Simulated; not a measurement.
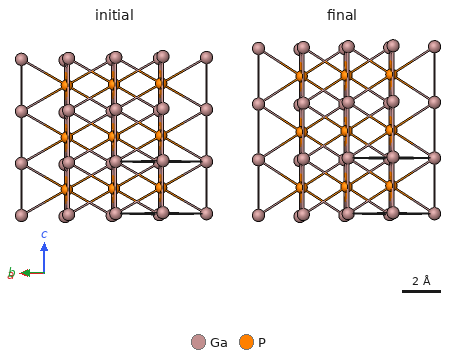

The structure of crystalline GaP (a generated structure, set up in P4/mmm) before (left) and after (right) a relaxation, at one scale.

Style: ball-and-stick. Shown: the cell of the calculation, repeated 3 × 1 × 3 with one cell outlined, from a free direction.

The run lets cell and atoms move.

Computed with Kohn-Sham DFT of a periodic cell, HSE06, built-in PAW.

Input file:
```yaml
crystal:
  lattice:
    - [3.45666, 0.0, 0.0]
    - [0.0, 3.45666, 0.0]
    - [0.0, 0.0, 2.80256]
  atoms:
    - { symbol: Ga, position: [0.0, 0.0, 0.0] }
    - { symbol: P, position: [0.5, 0.5, 0.5] }
hamiltonian:
  xc: hse06
  pseudopotentials: { kind: paw }
kpoints:
  mp_grid: { grid: [4, 4, 5] }
scf:
  occupations: { method: fermi_dirac, width: 0.05 }
output:
  forces: true
  stress: true
  eigenvalues: true
relax:
  f_tol: 0.01
  max_steps: 40
  cell: { stress_tol: 0.05 }
```

### Summarise the run.

No atom moves by more than 0.005 Å relative to the cell. The volume changes by −3.3 %, with a = b 3.457 → 3.287 Å (−4.9 %), c 2.803 → 2.996 Å (+6.9 %). Near-neighbour distances that change, for instance: Ga–Ga 2.803 → 2.996 Å, Ga–P 2.817 → 2.765 Å. The space group stays P4/mmm (No. 123). The energy falls by 0.188 eV per cell of the calculation in 6 accepted moves (8 points after the start). All forces vanish by symmetry, so only the cell relaxes. The pressure goes from −1.17 to 0.00 GPa. The SCF was repeated twice at an unchanged geometry on a basis and grid sized afresh for the cell, which shifted the energy by 0.5 meV per cell of the calculation at most. Cost: 73 s on 1 × NVIDIA H100 80GB HBM3 with 2 threads of AMD EPYC 7R13 Processor (Zen 3), on a shared host, peak memory 1.7 GiB.

Limits of the set-up: the k-point mesh may be coarse for a cell with partly filled bands.
